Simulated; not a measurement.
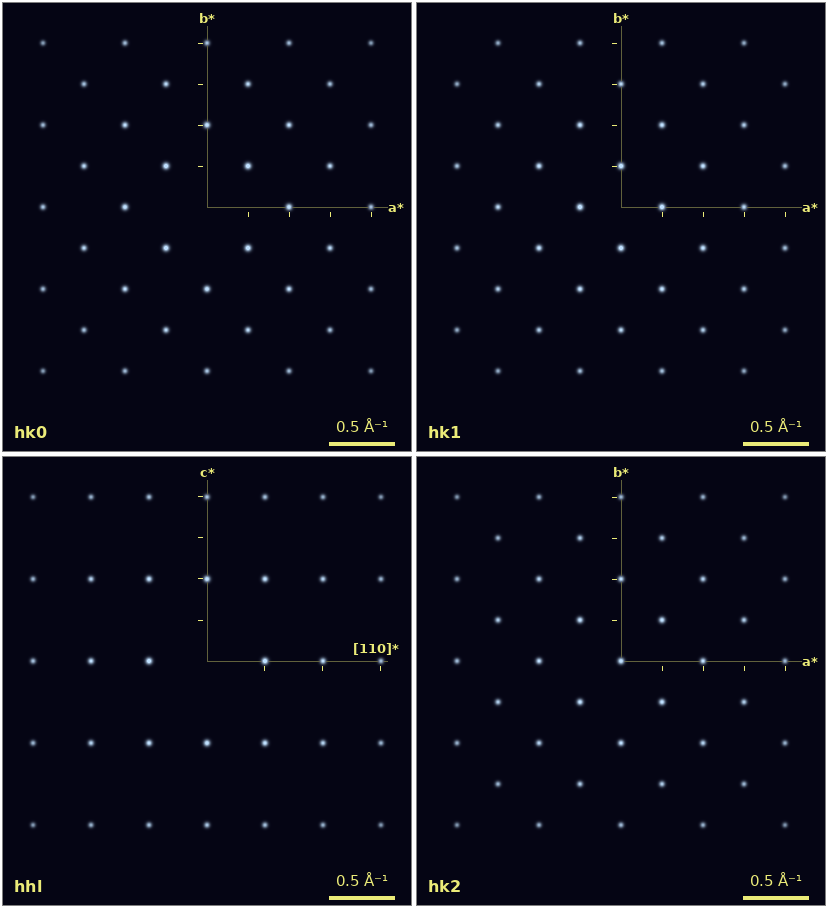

Four undistorted layers of reciprocal space, calculated for a single crystal (X-rays, kinematic |F|², B = 0.5 Å²). Tick marks count the reciprocal lattice steps of the conventional cell along each axis.

Q: Read the reciprocal cell and give the direct cell.

A: a* = 0.316, b* = 0.316, c* = 0.316 Å⁻¹; the cell is cubic with a = 3.16 Å.

Q: List the systematic absences.

A: Reflections are present only under these conditions. hkl: h + k + l = 2n; hk0: h + k = 2n; hhl: l = 2n; h00: h = 2n. The lattice is body-centred (I).

Q: Which space groups fit?

A: The intensities have Laue symmetry m-3m (the hk0 layer shows 4mm, hk1 shows 4mm). With these conditions the candidates are I432 (No. 211), I-43m (No. 217), Im-3m (No. 229). Diffraction geometry alone does not choose among them; the structure has Im-3m. The compound is Pt. Structure: the input geometry of an electronic-structure calculation (not necessarily at equilibrium); the starting structure was generated, so it need not be a known form of this composition.

Cost: the PBE single point behind this took 6.3 s (wall time) on 2 threads (processor not recorded). The program was a development build.
